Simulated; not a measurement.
## Si: a failed or faulty run and its cure

System: Si (slab, 6 atoms in the cell).
Method of run A: DFT, PBE, all-electron LAPW, no spin polarisation.

Some settings of this run were made unusual or wrong on purpose. Text and figures count atoms from 1; the logs count them from 0 in places.

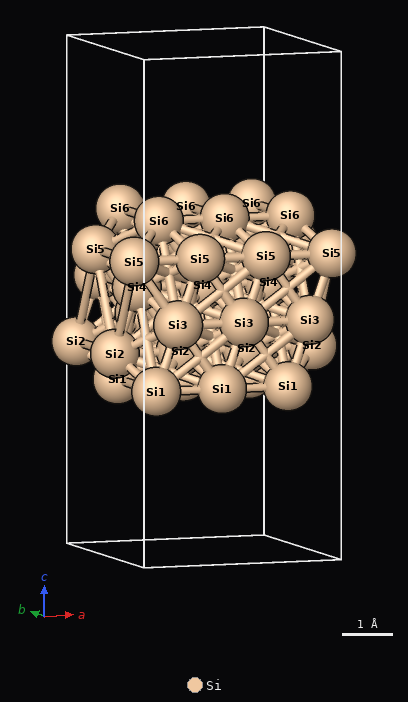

Fig. 1: The structure as given in the input (ball-and-stick view of the 3 × 2 repeat of the cell, with the vacuum cut short, seen slightly off an axis; atoms are numbered from 1 in the order of the input). An atom can appear more than once, as a periodic image. Near neighbours in the periodic cell (some may lie outside the picture): Si has 15 Si at 1.41 to 2.31 Å; Si has 21 Si at 1.41 to 2.31 Å; Si has 24 Si at 1.41 to 2.31 Å.

### The input, run A
```yaml
crystal:
  lattice:
    - [1.41301412, 0.0, 0.0]
    - [0.0, 2.30744239, 0.0]
    - [0.0, 0.0, 11.79731328]
  atoms:
    - { symbol: Si, position: [0.3333333335, 0.25, 0.3588447157] }
    - { symbol: Si, position: [0.9999999995, 0.75, 0.4153068298] }
    - { symbol: Si, position: [0.6666666665, 0.25, 0.4717689433] }
    - { symbol: Si, position: [0.3333333335, 0.75, 0.5282310567] }
    - { symbol: Si, position: [0.9999999995, 0.25, 0.5846931709] }
    - { symbol: Si, position: [0.6666666665, 0.75, 0.6411552843] }
kpoints:
  mp_grid: { grid: [15, 10, 1] }
scf:
  occupations: { method: fermi_dirac, width: 0.1 }
  max_iter: 60
hamiltonian:
  xc: pbe
  pseudopotentials: { kind: all_electron, lapw: { basis_error: 0.001 } }
output:
  forces: true
  stress: true
  eigenvalues: true
  populations: true
efield:
  axis: 3
  amplitude: 0
  dipole_correction: true
```

Launched with:
```bash
dft run input.yaml --threads 2 --pin off --max-ram 4096MiB --backend cpu --events-out ev --progress --plain --runs-dir out
```

Hardware: 2 threads of Arm Neoverse V1, 24 GiB of memory available, shared host.

### Output, shortened to warnings, some set-up lines, iterations and results (run A)
```
WARN: efield: at this solve's end the planar-averaged density reaches 2.23e-3 e/Å³ inside the ramp window [0.8652, 0.1348] (bound 1e-5 e/Å³); the window's nearer edge stands 2.64 Å from this solve's nearest atom along the axis. Its work functions, free energy, forces, stress, dipole, levels and responses can be off, and this figure does not tell by how much. The cell may have no vacuum along …
Basis set: ecut = 823.5103225317549 eV, 2115 PW (Γ), exchange–correlation at level 2
Symmetry: 2 space group operations
k-points: 48 of 150 (time reversal used)
Initial density: superposition of atomic densities (neutral atoms: chi_scale 0, normalization atom)
[...]
SCF iter   1: F=—  HF=-47125.646031 eV  |F-HF|=—  |Δ(HF+E_count)|=         —  Δρ=4.45e-1  dr2=4.80e2  ethr=1.00e-1  p=0.000 e·Å  D=7.95e-11 V/Å  ΔV_dip=-0.00 eV  …
SCF iter   2: F=—  HF=-47365.312849 eV  |F-HF|=—  |Δ(HF+E_count)|=    2.40e2  Δρ=1.00e0  dr2=8.12e3  ethr=1.00e-1  p=0.000 e·Å  D=6.65e-6 V/Å  ΔV_dip=-0.00 eV  …
SCF iter   3: F=—  HF=-47074.012896 eV  |F-HF|=—  |Δ(HF+E_count)|=    2.91e2  Δρ=2.79e-1  dr2=2.14e2  ethr=1.00e-1  p=-0.000 e·Å  D=-1.58e-6 V/Å  ΔV_dip=0.00 eV  …
SCF iter   4: F=—  HF=-47047.315572 eV  |F-HF|=—  |Δ(HF+E_count)|=    2.67e1  Δρ=1.18e-1  dr2=4.89e1  ethr=1.00e-1  p=-0.000 e·Å  D=-1.19e-5 V/Å  ΔV_dip=0.00 eV  …
SCF iter   5: F=—  HF=-47041.717809 eV  |F-HF|=—  |Δ(HF+E_count)|=    5.60e0  Δρ=6.39e-2  dr2=8.70e0  ethr=6.80e-2  p=-0.000 e·Å  D=-9.40e-6 V/Å  ΔV_dip=0.00 eV  …
[... 5 lines ...]
SCF iter  11: F=—  HF=-47036.597829 eV  |F-HF|=—  |Δ(HF+E_count)|=   5.33e-4  Δρ=7.56e-4  dr2=6.80e-4  ethr=2.76e-5  p=0.000 e·Å  D=4.79e-7 V/Å  ΔV_dip=-0.00 eV  …
SCF iter  12: F=—  HF=-47036.597757 eV  |F-HF|=—  |Δ(HF+E_count)|=   7.23e-5  Δρ=1.79e-4  dr2=7.79e-5  ethr=9.45e-7  p=0.000 e·Å  D=2.30e-8 V/Å  ΔV_dip=-0.00 eV  …
SCF iter  13: F=—  HF=-47036.597742 eV  |F-HF|=—  |Δ(HF+E_count)|=   1.43e-5  Δρ=2.53e-5  dr2=7.58e-7  ethr=1.08e-7  p=0.000 e·Å  D=2.28e-8 V/Å  ΔV_dip=-0.00 eV  …
SCF iter  14: F=-47036.597742 eV  HF=-47036.597742 eV  |F-HF|=4.73e-8  |Δ(HF+E_count)|=   7.52e-8  Δρ=5.69e-6  dr2=6.23e-8  ethr=1.05e-9  p=-0.000 e·Å  D=-2.83e-9 V/Å  …
SCF 1 converged in 14 iterations: F = -47036.597742 eV  dr2 = 6.23e-8
SCF converged after 14 iterations
Free energy (F): -47036.597742 eV
Harris-Foulkes:  -47036.597742 eV  (|F-HF|=4.73e-8)
Internal energy: -47036.566649 eV  (E = F + TS)
E sigma→0 (E₀):  -47036.582195 eV
Entropy (-TS):   -0.031093 eV (-5.182 meV/atom)
Fermi energy:    24.079343 eV
Dipole field:    D = -0.000000 V/Å  (p = -0.000000 e·Å, saw-weighted, corrected)
Work function:   Φ+ = 4.1330 eV (in doubt: plateau slope 2.3e-2 eV/Å)   Φ− = 4.1330 eV (in doubt: plateau slope 2.3e-2 eV/Å)
Levels:          The Fermi level and band energies are counted from a zero that moves with the ramp; work functions are not
Vacuum region:   at the solve's end the planar-averaged density reaches 2.23e-3 e/Å³ inside the ramp window [0.8652, 0.1348] (bound 1e-5 e/Å³)
--- Per-component energies (eV) ---
  E_band       = -3633.508356
  E_kinetic    = 48811.325224
  E_xc         = -3613.805812
  E_efield     = 0.000000  (sawtooth field / dipole correction)
  E_electrostatic = -92234.086060  (all electrons and nuclei)
  E_smearing   = -0.031093  (= −TS)
  E_closure    = 0.000000  (closes the sum)
  E_atoms      = -47321.141298  (free atoms, spherical and without spin; not in F)
  Σ components = -47036.597742   (vs F -47036.597742, Δ=0.00e0)
  Basis errors (estimates in eV, not in F): energy 3.8e-4 per atom: plane waves 3.4e-4 (1.9e-4 summed), levels above the bands 7.2e-50, relativity 1.4e-7, radial functions 4.5e-5, core shells 2.7e-8; eigenvalues (radial functions only) 1.3e-6; not estimated: angular momenta, meshes, grids; target …
--- Forces (eV/Å), atoms counted from 1 ---
  atom   1  Si     4.96459886     0.00000000  -111.81735560
  atom   2  Si    -3.87372281     0.00000000   -47.94990978
  atom   3  Si    -0.00299911     0.00000000    -2.91169990
  atom   4  Si     0.00299899     0.00000000     2.91170204
  atom   5  Si     3.87372308     0.00000000    47.94990761
  atom   6  Si    -4.96459901     0.00000000   111.81735570
  max |Σ_I F_I| component: 6.03e-8 eV/Å
--- Stress (GPa, compression-positive) ---
     2579.516616       0.000000     -36.609252
        0.000000    2346.501564       0.000000
      -36.609252       0.000000    1958.418549
  P = ⅓ Tr σ = 2294.8122 GPa (22948.122 kbar)
--- Löwdin populations: 6 sites ---
  site symbol       q [e]
     0     Si     13.3809
     1     Si     13.7208
     2     Si     13.8297
     3     Si     13.8297
     4     Si     13.7208
     5     Si     13.3809
  spilling = 0.025442 (of n_electrons = 84.000000)
```

> What should be changed in this input?

The input was spoiled on purpose: a lattice far too small (`crystal.lattice`). The atoms are squeezed together and the pressure is enormous. The program still converged, but the numbers can't be taken as results for the intended system. Notes on the run: the density in the vacuum is higher than it should be, so vacuum levels may be off.

A run of the same system that converges differs from this input as follows (lines with − go, lines with + come):
```diff
-    - [1.41301412, 0.0, 0.0]
-    - [0.0, 2.30744239, 0.0]
-    - [0.0, 0.0, 11.79731328]
+    - [2.6702107599, 0.0, 0.0]
+    - [0.0, 4.3604359116, 0.0]
+    - [0.0, 0.0, 22.2937]
-  max_iter: 60
+  dos: { projected: true, de: 0.2, e_range: [-14, 8] }
```

### Output, shortened to warnings, some set-up lines, iterations and results (run B)
```
Basis set: ecut = 147.30966430136013 eV, 1041 PW (Γ), exchange–correlation at level 2
Symmetry: 2 space group operations
k-points: 48 of 150 (time reversal used)
Initial density: superposition of atomic densities (neutral atoms: chi_scale 0, normalization atom)
[...]
SCF iter   1: F=—  HF=-47350.030333 eV  |F-HF|=—  |Δ(HF+E_count)|=         —  Δρ=1.18e-2  dr2=3.92e0  ethr=5.40e-3  p=0.000 e·Å  D=1.33e-14 V/Å  ΔV_dip=-0.00 eV  …
SCF iter   2: F=—  HF=-47349.520170 eV  |F-HF|=—  |Δ(HF+E_count)|=   5.10e-1  Δρ=6.06e-3  dr2=1.29e-1  ethr=1.78e-4  p=0.000 e·Å  D=3.51e-6 V/Å  ΔV_dip=-0.00 eV  …
SCF iter   3: F=—  HF=-47349.519770 eV  |F-HF|=—  |Δ(HF+E_count)|=         —  Δρ=1.41e-3  dr2=3.04e-2  ethr=1.78e-4  p=0.000 e·Å  D=4.02e-7 V/Å  ΔV_dip=-0.00 eV  …
SCF iter   4: F=—  HF=-47349.513707 eV  |F-HF|=—  |Δ(HF+E_count)|=   6.06e-3  Δρ=3.38e-4  dr2=1.40e-3  ethr=4.22e-5  p=0.000 e·Å  D=5.37e-7 V/Å  ΔV_dip=-0.00 eV  …
SCF iter   5: F=—  HF=-47349.513565 eV  |F-HF|=—  |Δ(HF+E_count)|=   1.41e-4  Δρ=1.44e-4  dr2=1.96e-4  ethr=1.94e-6  p=0.000 e·Å  D=1.15e-7 V/Å  ΔV_dip=-0.00 eV  …
SCF iter   6: F=—  HF=-47349.513526 eV  |F-HF|=—  |Δ(HF+E_count)|=   3.99e-5  Δρ=2.71e-5  dr2=6.78e-6  ethr=2.72e-7  p=-0.000 e·Å  D=-5.92e-8 V/Å  ΔV_dip=0.00 eV  …
SCF iter   7: F=—  HF=-47349.513527 eV  |F-HF|=—  |Δ(HF+E_count)|=   1.87e-6  Δρ=5.72e-6  dr2=1.14e-7  ethr=9.41e-9  p=-0.000 e·Å  D=-4.08e-8 V/Å  ΔV_dip=0.00 eV  …
SCF iter   8: F=-47349.513528 eV  HF=-47349.513528 eV  |F-HF|=1.90e-8  |Δ(HF+E_count)|=   4.44e-7  Δρ=1.27e-6  dr2=3.89e-9  ethr=1.59e-10  p=-0.000 e·Å  D=-1.37e-8 V/Å  …
SCF 1 converged in 8 iterations: F = -47349.513528 eV  dr2 = 3.89e-9
SCF converged after 8 iterations
Free energy (F): -47349.513528 eV
Harris-Foulkes:  -47349.513528 eV  (|F-HF|=1.90e-8)
Internal energy: -47349.420958 eV  (E = F + TS)
E sigma→0 (E₀):  -47349.467243 eV
Entropy (-TS):   -0.092570 eV (-15.428 meV/atom)
Fermi energy:    1.151380 eV
Dipole field:    D = -0.000000 V/Å  (p = -0.000000 e·Å, saw-weighted, corrected)
Work function:   Φ+ = 4.5346 eV   Φ− = 4.5346 eV
Levels:          The Fermi level and band energies are counted from a zero that moves with the ramp; work functions are not
--- Per-component energies (eV) ---
  E_band       = -4923.214395
  E_kinetic    = 47472.949729
  E_xc         = -3404.094390
  E_efield     = 0.000000  (sawtooth field / dipole correction)
  E_electrostatic = -91418.276297  (all electrons and nuclei)
  E_smearing   = -0.092570  (= −TS)
  E_closure    = 0.000000  (closes the sum)
  E_atoms      = -47321.141298  (free atoms, spherical and without spin; not in F)
  Σ components = -47349.513528   (vs F -47349.513528, Δ=0.00e0)
  Basis errors (estimates in eV, not in F): energy 4.9e-4 per atom: plane waves 4.5e-4 (2.5e-4 summed), levels above the bands 5.2e-19, relativity 1.0e-8, radial functions 3.6e-5, core shells 1.6e-11; eigenvalues (radial functions only) 6.1e-7; not estimated: angular momenta, meshes, grids; target …
--- Forces (eV/Å), atoms counted from 1 ---
  atom   1  Si    -0.24368723     0.00000000     0.35995185
  atom   2  Si     0.20799015     0.00000000    -0.37927917
  atom   3  Si     0.02868664     0.00000000     0.08583913
  atom   4  Si    -0.02868664     0.00000000    -0.08583915
  atom   5  Si    -0.20799010     0.00000000     0.37927896
  atom   6  Si     0.24368720     0.00000000    -0.35995174
  max |Σ_I F_I| component: 1.19e-7 eV/Å
--- Stress (GPa, compression-positive) ---
       -2.602670       0.000000       0.439668
        0.000000      -2.048355       0.000000
        0.439668       0.000000      -0.577194
  P = ⅓ Tr σ = -1.7427 GPa (-17.427 kbar)
--- Löwdin populations: 6 sites ---
  site symbol       q [e]
     0     Si     13.9207
     1     Si     13.9243
     2     Si     13.9182
     3     Si     13.9182
     4     Si     13.9243
     5     Si     13.9207
  spilling = 0.005639 (of n_electrons = 84.000000)
```

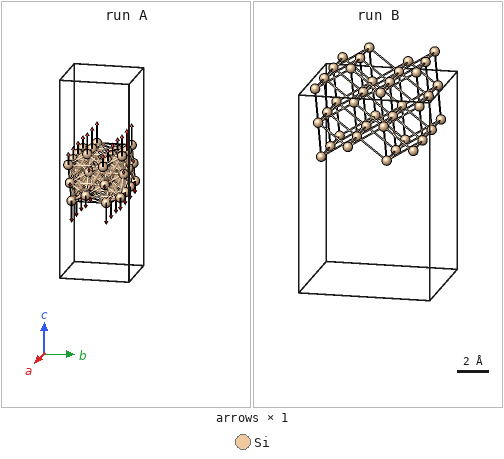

Fig. 2: The two input geometries at one scale (ball-and-stick view of the 3 × 2 repeat of the cell, with the vacuum cut short, seen slightly off an axis). The red arrows on the first give the shifts of the atoms relative to the cell, with their mean removed, at true length. The largest moves relative to the cell, 1.48 Å, are those of Si atoms. (The mean shift of all atoms is removed.) In the plane the drawn cell goes a 4.239 → 8.011 Å (+89.0 %), b 4.615 → 8.721 Å (+89.0 %). Among the contacts that change: Si–Si 2.307 → 4.360 Å, Si–Si 1.632 → 3.083 Å, Si–Si 1.413 → 2.670 Å.

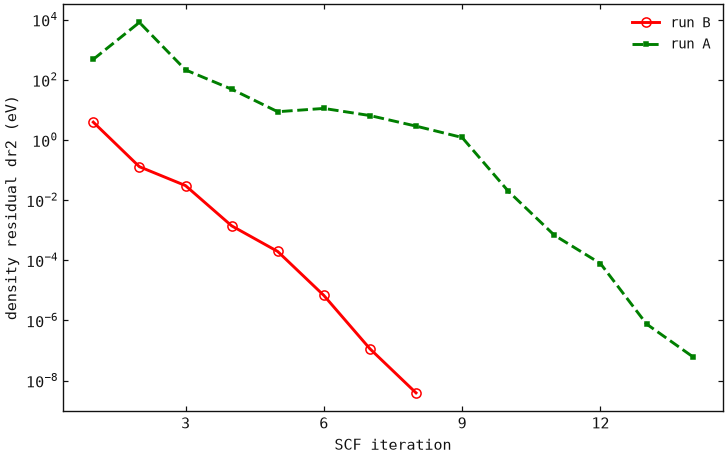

Fig. 3: Convergence of the two runs: density residual dr2 against the SCF iteration. Run B takes 8 iterations in all, and run A takes 14.

### The two runs side by side

| quantity | run A | run B |
| --- | --- | --- |
| outcome | converged | converged |
| free energy per atom (eV) | −7839.4330 | −7891.5856 |
| energy per atom, smearing taken to zero (eV) | −7839.4304 | −7891.5779 |
| largest force (eV/Å) | 111.928 | 0.435 |
| SCF iterations | 14 | 8 |
| irreducible k-points | 48 | 48 |
| plane waves at Γ | 2115 | 1041 |
| wall time (shared host) | 3.5 min | 63 s |

With the same functional and potentials, run B lies 52152.6 meV per atom lower. The largest force goes from 111.928 to 0.435 eV/Å. The SCF takes 8 iterations against 14. The plane waves at Γ go from 2115 to 1041. On the same kind of shared host run B took about 0.3 times as long.
